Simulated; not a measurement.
## Electronic structure of MgZn3O4 in real space

Input

```
crystal:
  lattice:
    - [3.053843991, 0.0, 0.0]
    - [0.0, 4.3088263174, 0.0]
    - [0.0, 0.0, 6.0945176815]
  atoms:
    - { symbol: Mg, position: [0.5, 0.5, 0.0] }
    - { symbol: Zn, position: [0.0, 0.0, 0.7504829168] }
    - { symbol: Zn, position: [0.0, 0.0, 0.2495170832] }
    - { symbol: Zn, position: [0.5, 0.5, 0.5] }
    - { symbol: O, position: [0.0, 0.5, 0.2446922422] }
    - { symbol: O, position: [0.0, 0.5, 0.7553077578] }
    - { symbol: O, position: [0.5, 0.0, 0.0] }
    - { symbol: O, position: [0.5, 0.0, 0.5] }
basis:
  ecutwfc: 420
kpoints:
  mp_grid: { grid: [10, 6, 6] }
  band_path:
    path:
      - [[0.0, 0.0, 0.0], [0.5, 0.0, 0.0], [0.5, 0.5, 0.0], [0.0, 0.5, 0.0], [0.0, 0.0, 0.0], [0.0, 0.0, 0.5], [0.5, 0.0, 0.5], [0.5, 0.5, 0.5], [0.0, 0.5, 0.5], [0.0, 0.0, 0.5]]
      - [[0.5, 0.0, 0.0], [0.5, 0.0, 0.5]]
      - [[0.0, 0.5, 0.0], [0.0, 0.5, 0.5]]
      - [[0.5, 0.5, 0.0], [0.5, 0.5, 0.5]]
    npoints: 14
hamiltonian:
  xc: pbe
scf:
  occupations: { method: gaussian, width: 0.02 }
  n_extra_bands: 20
output:
  forces: true
  stress: true
  eigenvalues: true
  populations: true
  dos: { projected: true, de: 0.02, nscf_kmesh: { grid: [15, 9, 9] } }
  bader: true
  write_density: true
  write_potential: true
  elf: true
  volumetric_format: npy
```

Launched as:

```sh
dft run input.yaml --threads 1 --pin off --max-ram 2560MiB --backend cpu --events-out ev --progress --plain --runs-dir out
```

Below, planes, directions and counts refer to the conventional cell (a = 3.05 Å, b = 4.31 Å, c = 6.09 Å, α = 90.00°, β = 90.00°, γ = 90.00°).

Space group Pmmm; a structure generated by program, which may or may not match a known phase.

Method: DFT PBE, scalar-relativistic, plane waves, PAW.

The density is the valence pseudo-density of a PAW calculation; it isn't the true density close to the nuclei.

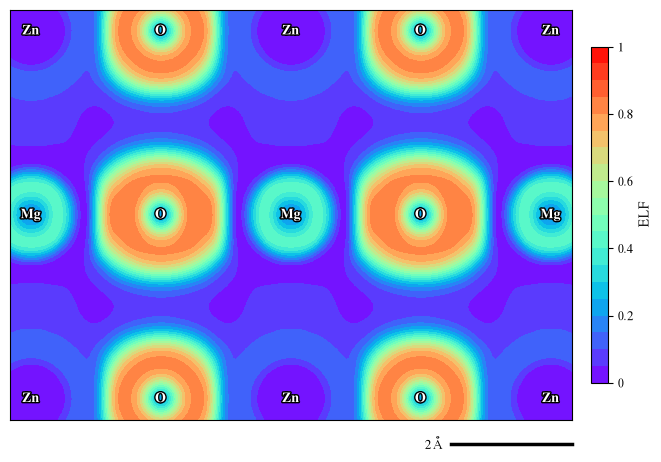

Figure 1. ELF on the (100) plane of the conventional cell.

Describe what can be read from this map.

- The plane passes through Mg, Zn and O nuclei.
- Mg–O (2.15 Å): the ELF peaks at about 0.85 in the valence shell of O, 0.7 Å from its nucleus, and is about 0.35 at the midpoint: a closed-shell, largely ionic contact.
- Zn–O (2.15 Å): the ELF peaks at about 0.80 in the valence shell of O, 0.6 Å from its nucleus, and is about 0.15 at the midpoint; no localised pair shows between them.

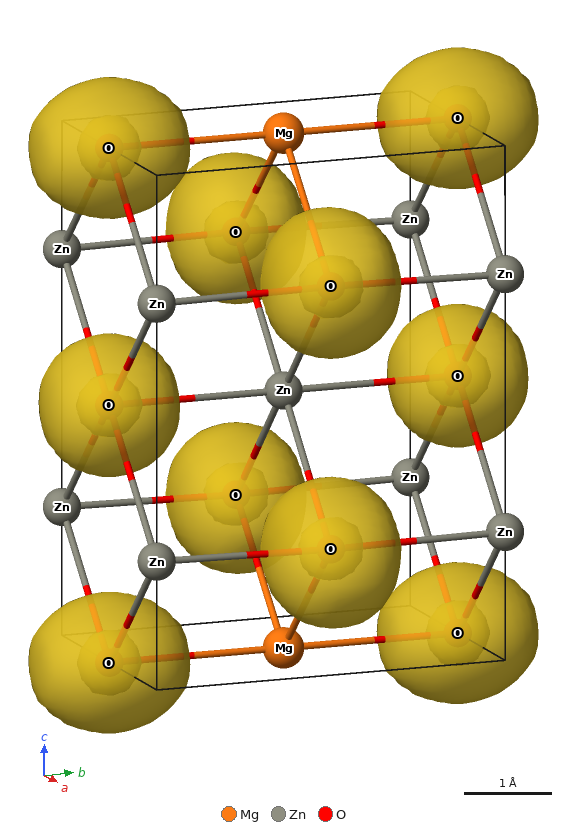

Figure 2. Isosurface of the ELF at 0.7 (yellow), seen slightly off an axis. Core shells and regions of very low density are left out. Sticks mark near contacts.

Describe the localisation domains.

At this value the surface marks out four regions wrapped around O (the valence shell of each), counted in one cell of 8 atoms. Regions shared between cells count once.


Mg–O (2.13 Å): the ELF peaks at about 0.85 in the valence shell of O, 0.6 Å from its nucleus, and is about 0.30 at the midpoint: a largely ionic contact.

Metal or insulator at this level of theory?

It is gapped, with a Kohn–Sham gap of 1.2 eV at the computed k-points, an upper bound to the gap of this method.

What Bader charges does the calculation give?

Electrons move from Mg and Zn towards O. Bader charges: Mg +1.73, Zn +1.25 and O −1.41 to −1.27 e.

Timing: the PBE single point behind this (8 atoms in its input) needed 4.7 min of wall time on one thread of Intel Xeon at 2.5 GHz (Skylake/Cascade Lake), with a peak memory of 0.77 GiB. The host was shared, so the time is rough. The program was a development build.
